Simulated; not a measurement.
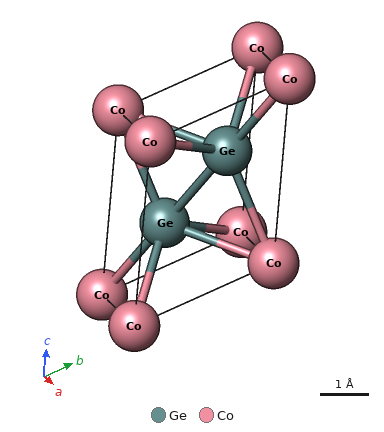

Crystal structure, ball-and-stick style, seen slightly off an axis. The lines enclose the simulation cell; boundary atoms appear with their images.

```xyz
3
Lattice="0.0000 3.2310 0.0000 3.2310 0.0000 0.0000 1.6155 1.6155 -3.9862" Properties=species:S:1:pos:R:3 pbc="T T T"
Ge    1.6155    1.6155   -1.3290
Ge    3.2310    3.2310   -2.6572
Co    0.0000    0.0000    0.0000
```

All computed values are from DFT, PAW plane waves, PBEsol. Settings: a basis cut at 420 eV, an 11×11×9 grid in reciprocal space, Fermi-Dirac smearing of 0.1 eV, no spin polarisation (a spin-restricted run, not always the ground state).

Question: Give the Bader charge of each element.

Answer: Co -0.02 e; Ge +0.01 e. Little charge moves, as in a metallic or covalent solid.

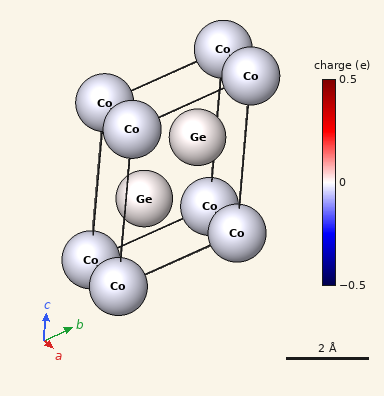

The atoms coloured by those charges.

The structure is a generated cell, made by putting these elements into a known structure type (the compound may or may not exist in this form); no relaxation was done. It went into a calculation with the program.

At this level of theory the run's own cell isn't at rest (force components up to 1.0 eV/Å), so its distances can differ from those at equilibrium, the more so the softer the solid.

Run time: the run behind this (3 atoms in its input) took 51 s (wall time) on one thread (processor not recorded). The program was a development build.
